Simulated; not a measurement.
System: BP, space group F-43m (No. 216) (cell built by us, not taken from a database).

The given structure:
```
B P
1.0
     0.00000    2.27417    2.27417
     2.27417    0.00000    2.27417
     2.27417    2.27417    0.00000
B P
1 1
Direct
  0.50000 0.50000 0.50000
  0.75000 0.75000 0.75000
```

Input of one of the runs behind the figure:
```
crystal:
  lattice:
    - [0.0, 2.2511946062, 2.2511946062]
    - [2.2511946062, 0.0, 2.2511946062]
    - [2.2511946062, 2.2511946062, 0.0]
  atoms:
    - { symbol: B, position: [0.5, 0.5, 0.5] }
    - { symbol: P, position: [0.75, 0.75, 0.75] }
basis:
  ecutwfc: 420
kpoints:
  mp_grid: { grid: [10, 10, 10] }
hamiltonian:
  xc: pbe
scf:
  occupations: { method: gaussian, width: 0.02 }
output:
  forces: true
  stress: true
  eigenvalues: true
```

Run as:
```bash
dft run input.yaml --threads 1 --pin off --max-ram 2560MiB --backend cpu --events-out ev --progress --plain --runs-dir out
```

Calculation: third-order Birch-Murnaghan fit to density functional energies at scaled volumes of the given relaxed cell, shape and atoms relaxed at each volume (as far as symmetry leaves them free); energies count from the fitted minimum; plane waves with PAW datasets, Γ-centred k mesh. Level: PBE, no spin polarisation.

- wave cutoff: 420 eV
- k mesh: 10×10×10
- occupations: Gaussian
- smearing width: 0.02 eV

Describe the result: the energy above the minimum and pressure against volume. The volume takes the values 10.350, 10.703, 11.056, 11.409, 11.762, 12.114, 12.467, 12.938 Å³/atom.

A third-order Birch–Murnaghan fit gives V0 = 11.76 Å³/atom, B0 = 162 GPa and B′ = 3.8. The energy above the minimum is 104.9 meV/atom at volume 10.350 Å³/atom and 50.9 meV/atom at 12.938 Å³/atom; the lowest computed point is at volume 11.762 Å³/atom (0.0 meV/atom). The pressure falls from 26.35 GPa at volume 10.350 Å³/atom to −12.84 GPa at 12.938 Å³/atom, and changes sign near 11.76 Å³/atom.

| volume (Å³/atom) | energy above the minimum (meV/atom) | pressure (GPa) |
| --- | --- | --- |
| 10.350 | 104.9 | 26.35 |
| 10.703 | 56.0 | 18.27 |
| 11.056 | 23.7 | 11.28 |
| 11.409 | 5.6 | 5.24 |
| 11.762 | 0.0 | 0.01 |
| 12.114 | 5.1 | −4.52 |
| 12.467 | 19.4 | −8.43 |
| 12.938 | 50.9 | −12.84 |

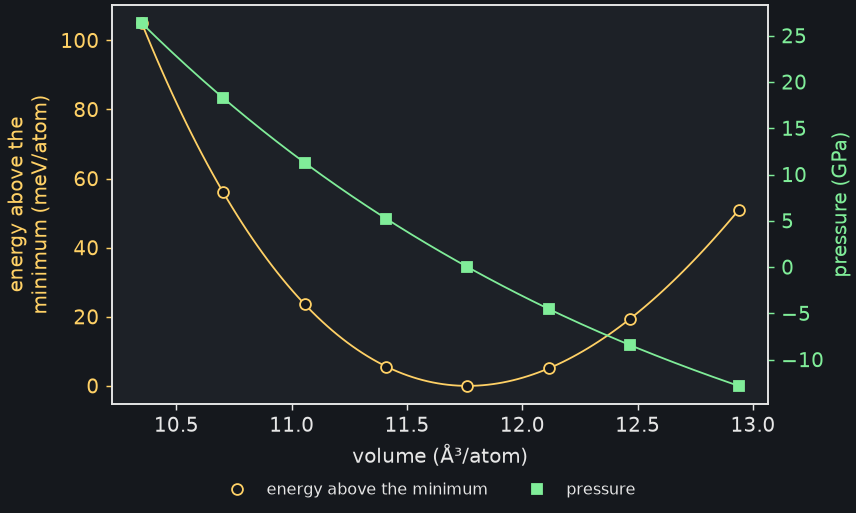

Caveats: a crossing between the sampled k points may be missed.

Wall times with 2 atoms in the input, where recorded: PBE single point (7 runs), 1.9 to 2.9 s each; PBE cell relaxation, 5.7 s. They ran on one thread of Arm Neoverse N1. The times give a sense of scale, and aren't a controlled comparison. The hosts were shared, so the times are rough. The program was a development build.
